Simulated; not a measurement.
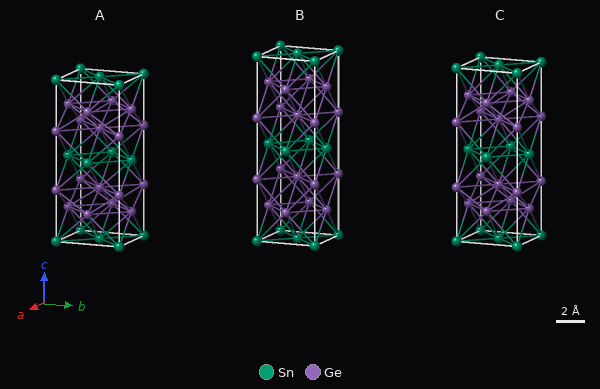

3 geometries from one relaxation of crystalline SnGe₂ (a generated structure, set up in Fmmm) (coarse preliminary run), in shuffled order. The picture is a ball-and-stick view of the conventional cell (4 times the calculation's cell), seen slightly off an axis. Lengths and directions refer to the drawn axes.

Level of theory: DFT PBE, scalar-relativistic, plane waves, PAW. Settings: plane-wave cutoff 420 eV; k-point mesh 6 × 6 × 6; occupations gaussian; smearing width 0.1 eV; no spin polarisation; cell and atoms relaxed; force threshold 0.04 eV/Å; at most 70 steps.

Question: Order the frames from highest to lowest energy.

Answer: B, C, A. They are steps 0, 6, 11, at +97.2 meV per atom, +25.7 meV per atom relative to the last. After 7 accepted moves (11 points after the start) the energy has fallen by 97.2 meV per atom. Largest force component: 0.6 eV/Å at the start, 0.019 eV/Å at the end. The pressure goes from 0.99 to 0.14 GPa. The line search rejected the trial steps at points 2, 5, 9 of the run, counted from 0. At 1 point the geometry stayed and the basis and grid were re-selected for the new cell (energy shift of 0.5 meV per atom at most each time). The largest moves relative to the cell, 0.19 Å, are those of Ge atoms. Sn stays in place. The drawn cell changes as follows: a 4.338 → 4.509 Å (+3.9 %), b 4.526 → 4.945 Å (+9.3 %), c 13.577 → 11.891 Å (−12.4 %); the volume changes by −0.5 %. Some distances before and after: Ge–Ge 3.135 → 2.765 Å, Ge–Ge 3.200 → 2.946 Å, Sn–Sn 3.135 → 3.346 Å, Ge–Ge 3.135 → 3.346 Å. Bond angles that change, for instance: Sn–Ge–Sn 87.6° → 92.1°. The space group stays Fmmm (No. 69). Cost: 38 s on 1 thread of Intel(R) Xeon(R) Platinum 8488C (Sapphire Rapids), with other jobs on the host, peak memory 0.46 GiB.
